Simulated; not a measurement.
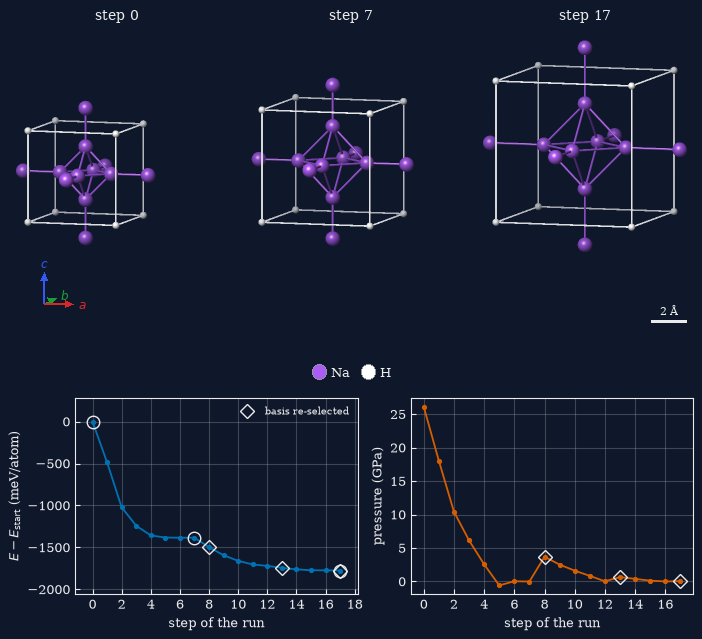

Frames of a relaxation of crystalline Na6H (a generated structure, set up in Pm-3m) (coarse preliminary run), marked on the history of the run. Style: ball-and-stick. Shown: the cell of the calculation, slightly off an axis.

Method: DFT PBE, scalar-relativistic, plane waves, PAW.

Input file:
```yaml
crystal:
  lattice:
    - [5.30821636, 0.0, 0.0]
    - [0.0, 5.30821636, 0.0]
    - [0.0, 0.0, 5.30821636]
  atoms:
    - { symbol: Na, position: [0.20999999, 0.5, 0.5] }
    - { symbol: Na, position: [0.5, 0.20999999, 0.5] }
    - { symbol: Na, position: [0.79000001, 0.5, 0.5] }
    - { symbol: Na, position: [0.5, 0.79000001, 0.5] }
    - { symbol: Na, position: [0.5, 0.5, 0.20999999] }
    - { symbol: Na, position: [0.5, 0.5, 0.79000001] }
    - { symbol: H, position: [0.0, 0.0, 0.0] }
basis:
  ecutwfc: 420
kpoints:
  mp_grid: { grid: [4, 4, 4] }
hamiltonian:
  xc: pbe
scf:
  occupations: { method: gaussian, width: 0.1 }
  lower_state_search: "off"
output:
  forces: true
  stress: true
  eigenvalues: true
relax:
  adjacent_minimum: "off"
  f_tol: 0.04
  max_steps: 70
  cell: { stress_tol: 0.4 }
```

Launched with:
```bash
dft run input.yaml --threads 1 --pin off --max-ram 2048MiB --backend cpu --events-out ev --progress --plain --runs-dir out
```

> Describe the path.

The largest moves relative to the cell, 0.099 Å, are those of Na1, Na2, Na3, Na4, Na5 and Na6. Na3 goes along +a. H stays in place. The drawn cell changes as follows: a = b = c 5.308 → 8.195 Å (+54.4 %); the volume changes by +268.0 %. Near-neighbour distances that change, for instance: Na1–Na3 3.079 → 4.951 Å, Na1–Na2 2.177 → 3.501 Å, Na1–Na3 (another image) 2.229 → 3.244 Å. The space group stays Pm-3m (No. 221). The energy falls by 1775 meV per atom in 14 accepted moves (17 points after the start). Largest force component: 5.2 eV/Å at the start, 0.035 eV/Å at the end. Pressure: 26.12 GPa at the start and 0.05 GPa at the end. The SCF was repeated 3 times at an unchanged geometry on a basis and grid sized afresh for the cell, which shifted the energy by 113 meV per atom at most. Energy changes below include the shifts from bases selected anew. From step 0 to 7: Na atoms move most (0.17 Å), volume +85.3 %, energy −1385 meV per atom. From step 7 to 17: Na atoms move most (0.12 Å), volume +98.6 %, energy −390 meV per atom.

```json
{"step": "0", "E − E(0), meV/atom": "0.00", "largest force component, eV/Å": "5.2309", "pressure, GPa": "26.12", "volume, Å³/atom": "21.367", "note": ""}
{"step": "1", "E − E(0), meV/atom": "-485.99", "largest force component, eV/Å": "3.8488", "pressure, GPa": "18.04", "volume, Å³/atom": "24.495", "note": ""}
{"step": "2", "E − E(0), meV/atom": "-1021.14", "largest force component, eV/Å": "1.0839", "pressure, GPa": "10.43", "volume, Å³/atom": "28.134", "note": ""}
{"step": "3", "E − E(0), meV/atom": "-1242.13", "largest force component, eV/Å": "0.1389", "pressure, GPa": "6.15", "volume, Å³/atom": "32.068", "note": ""}
{"step": "4", "E − E(0), meV/atom": "-1356.86", "largest force component, eV/Å": "0.1820", "pressure, GPa": "2.56", "volume, Å³/atom": "36.334", "note": ""}
{"step": "5", "E − E(0), meV/atom": "-1382.22", "largest force component, eV/Å": "0.1919", "pressure, GPa": "-0.58", "volume, Å³/atom": "40.173", "note": ""}
{"step": "6", "E − E(0), meV/atom": "-1384.44", "largest force component, eV/Å": "0.0911", "pressure, GPa": "0.03", "volume, Å³/atom": "39.488", "note": ""}
{"step": "7", "E − E(0), meV/atom": "-1384.81", "largest force component, eV/Å": "0.0042", "pressure, GPa": "0.00", "volume, Å³/atom": "39.584", "note": ""}
{"step": "8", "E − E(0), meV/atom": "-1497.59", "largest force component, eV/Å": "0.0087", "pressure, GPa": "3.70", "volume, Å³/atom": "39.584", "note": "same geometry, new basis"}
{"step": "9", "E − E(0), meV/atom": "-1593.36", "largest force component, eV/Å": "0.0307", "pressure, GPa": "2.52", "volume, Å³/atom": "44.618", "note": ""}
{"step": "10", "E − E(0), meV/atom": "-1660.50", "largest force component, eV/Å": "0.0012", "pressure, GPa": "1.62", "volume, Å³/atom": "49.923", "note": ""}
{"step": "11", "E − E(0), meV/atom": "-1703.59", "largest force component, eV/Å": "0.0037", "pressure, GPa": "0.84", "volume, Å³/atom": "55.630", "note": ""}
{"step": "12", "E − E(0), meV/atom": "-1720.01", "largest force component, eV/Å": "0.0001", "pressure, GPa": "0.03", "volume, Å³/atom": "61.756", "note": ""}
{"step": "13", "E − E(0), meV/atom": "-1743.62", "largest force component, eV/Å": "0.0007", "pressure, GPa": "0.66", "volume, Å³/atom": "61.756", "note": "same geometry, new basis"}
{"step": "14", "E − E(0), meV/atom": "-1761.62", "largest force component, eV/Å": "0.0029", "pressure, GPa": "0.39", "volume, Å³/atom": "67.448", "note": ""}
{"step": "15", "E − E(0), meV/atom": "-1772.09", "largest force component, eV/Å": "0.0129", "pressure, GPa": "0.13", "volume, Å³/atom": "74.397", "note": ""}
{"step": "16", "E − E(0), meV/atom": "-1773.30", "largest force component, eV/Å": "0.0348", "pressure, GPa": "0.01", "volume, Å³/atom": "78.624", "note": ""}
{"step": "17", "E − E(0), meV/atom": "-1775.15", "largest force component, eV/Å": "0.0348", "pressure, GPa": "0.05", "volume, Å³/atom": "78.624", "note": "same geometry, new basis"}
```

The PBE cell relaxation behind this (7 atoms in its input) took 1.8 min (wall time) on one thread of Arm Neoverse V1, with a peak memory of 0.61 GiB. The host was shared, so the time is rough. The program was a development build.
